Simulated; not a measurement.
# GdO: what the fields show

```cif
data_structure
_symmetry_space_group_name_H-M 'P 1'
_symmetry_Int_Tables_number 1
_cell_length_a 2.7639
_cell_length_b 2.7639
_cell_length_c 2.7639
_cell_angle_alpha 90.000
_cell_angle_beta 90.000
_cell_angle_gamma 90.000
_cell_volume 21.11
loop_
_atom_site_label
_atom_site_type_symbol
_atom_site_fract_x
_atom_site_fract_y
_atom_site_fract_z
_atom_site_occupancy
Gd1 Gd 0.00000 0.00000 0.00000 1
O1 O 0.50000 0.50000 0.50000 1
```

Space group Pm-3m; a generated structure, not necessarily the stable one; built by placing these elements on a known structure type; computed pressure about 62 GPa in this cell; spin-polarised.

The calculation used Kohn-Sham DFT of a periodic cell, PBE, built-in PAW.

The density is the valence pseudo-density of a PAW calculation; it isn't the true density close to the nuclei.

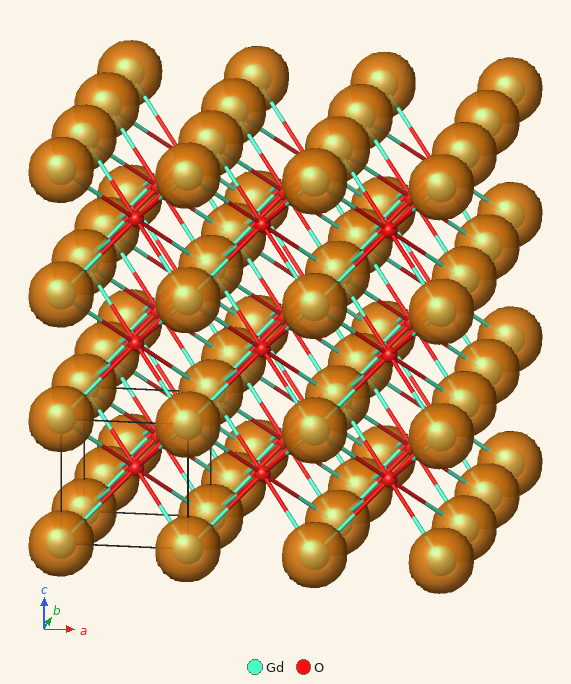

Figure 1. Isosurface of the spin density at +1 e/Å³ (orange), seen slightly off an axis. Sticks mark near contacts.

### Which atoms carry the moments, and with what signs?

The largest spin moments sit on Gd: +6.7 μB in one cell of 2 atoms: parallel main moments, as they must be, since the calculation's own cell holds one magnetic site. The cell of the calculation (2 atoms) carries 7.0 μB of net spin moment.

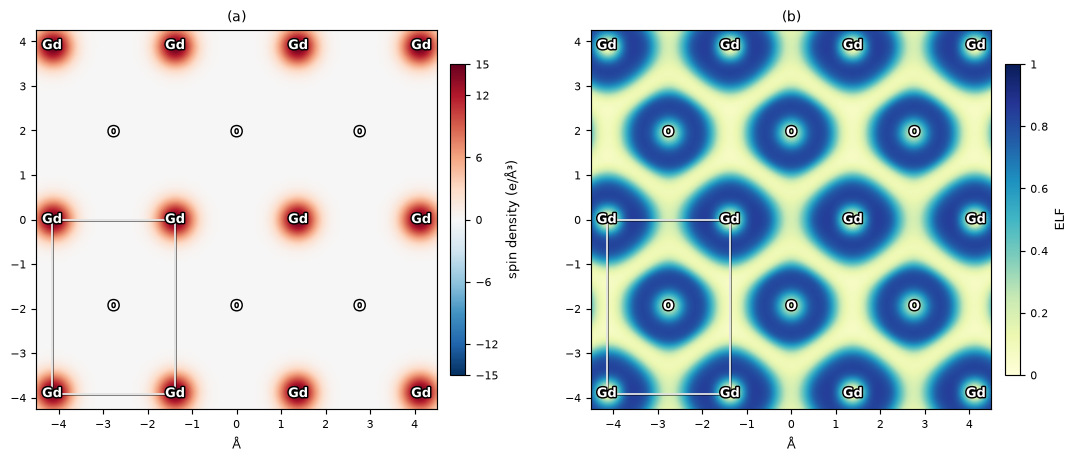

Figure 2. (a) magnetisation density (up minus down); (b) ELF on the (101) plane of the conventional cell.

### What do the fields say about this system?

The plane passes through Gd and O nuclei.
Gd–O (2.39 Å): the ELF is about 0.10 at the midpoint; no shared electron pair shows on this line.
The features right at Gd lie inside the PAW spheres, where the map follows smoothed inner orbitals and isn't to be read closely.

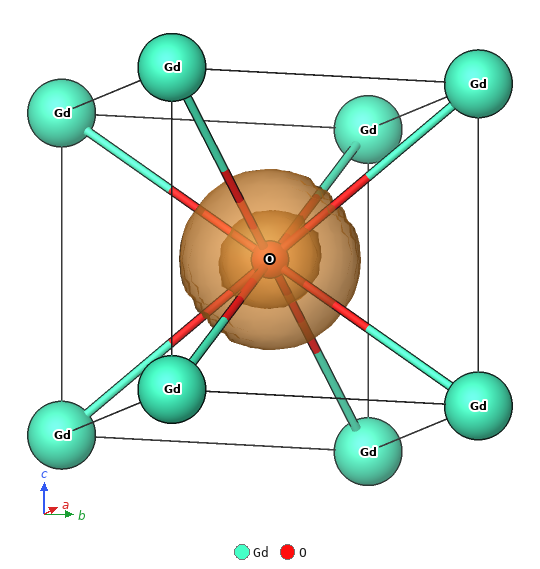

Figure 3. Isosurface of the electron localisation function at 0.75 (orange), seen at an oblique angle. Only the valence region is drawn (cores and ρ < 0.01 e/Å³ removed). Sticks mark near contacts.

### Describe the localisation domains.

The ELF exceeds this value in one region wrapped around O (its valence shell), counted in one cell of 2 atoms. Regions shared between cells count once.

### Metal or insulator at this level of theory?

It has no gap at the Fermi level in this calculation; for some compounds with open d or f shells that is a failure of the functional, or of the magnetic order tried, and not a property.

Cost: a run of the PBE single point behind this (2 atoms in its input) needed 2.9 s of wall time on one thread of Intel Xeon at 2.3 GHz, with a peak memory of 0.37 GiB. Launch command: `dft run input.yaml --threads 1 --pin off --max-ram 3584MiB --backend cpu --events-out ev --progress --plain --runs-dir out`. The host was shared, and the program was a development build.
